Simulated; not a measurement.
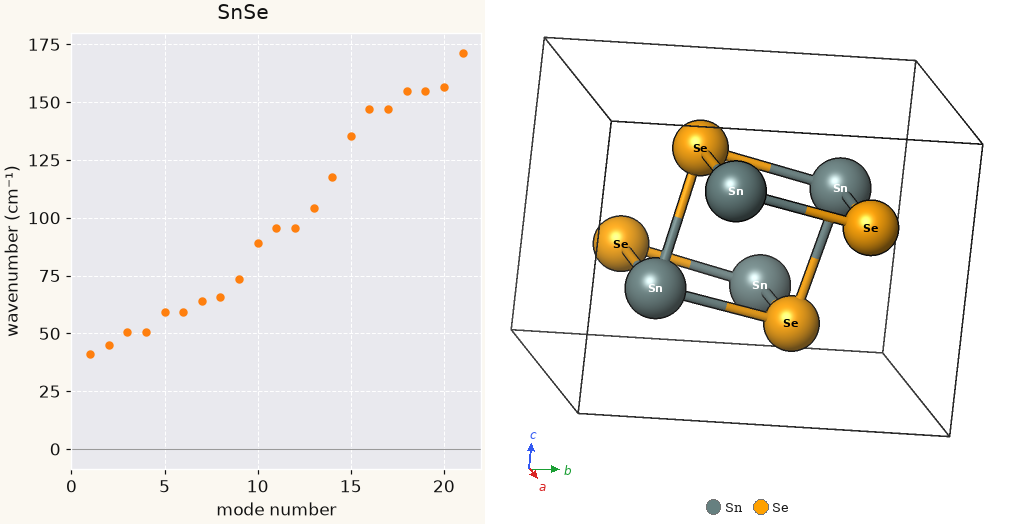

Figure. Zone-centre optical phonon frequencies (the three acoustic modes are left out) for SnSe, space group P1 (No. 1) (cell built by us, not taken from a database). The conventional cell is drawn beside the plot.

No frequency is imaginary, so the structure is stable to these displacements (zone-boundary modes weren't tested here). The highest mode lies at 171.3 cm⁻¹ (without the field of polar modes).

How it was computed, with an electronic-structure code: harmonic phonon frequencies at the zone centre with atoms at rest in the given cell, without the long-range term of polar modes, the three translations left out, imaginary frequencies are negative; plane waves with PAW datasets, Γ-centred k mesh. Level: PBE, no spin polarisation.

```tsv
setting	value
wave cutoff	420 eV
k mesh	6×4×4
occupations	fixed
pressure	0 GPa
phonon method	linear response
```

Starting cell:
```
Sn Se
1.0
     6.15747   -0.00196   -0.00040
     3.04540    6.45595    0.01988
     3.05131   -0.02188    6.45745
Sn Se
4 4
Direct
  0.31304 0.77337 0.63457
  0.71746 0.22653 0.36543
  0.08441 0.63459 0.22662
  0.94602 0.36543 0.77331
  0.55241 0.63437 0.22982
  0.41710 0.36565 0.77027
  0.78458 0.77030 0.63443
  0.18497 0.22975 0.36554
```

Limits of the calculation: response not fully shown to be converged on the k mesh.

Time and hardware: the PBE phonon run behind this took 27 min of wall time on 4 threads of Arm Neoverse V2, with a peak memory of 7.3 GiB. Launch command: `dft run input.yaml --threads 4 --pin off --max-ram 8192MiB --backend cpu --events-out ev --progress --plain --runs-dir out`. The host was shared, and the program was a development build.
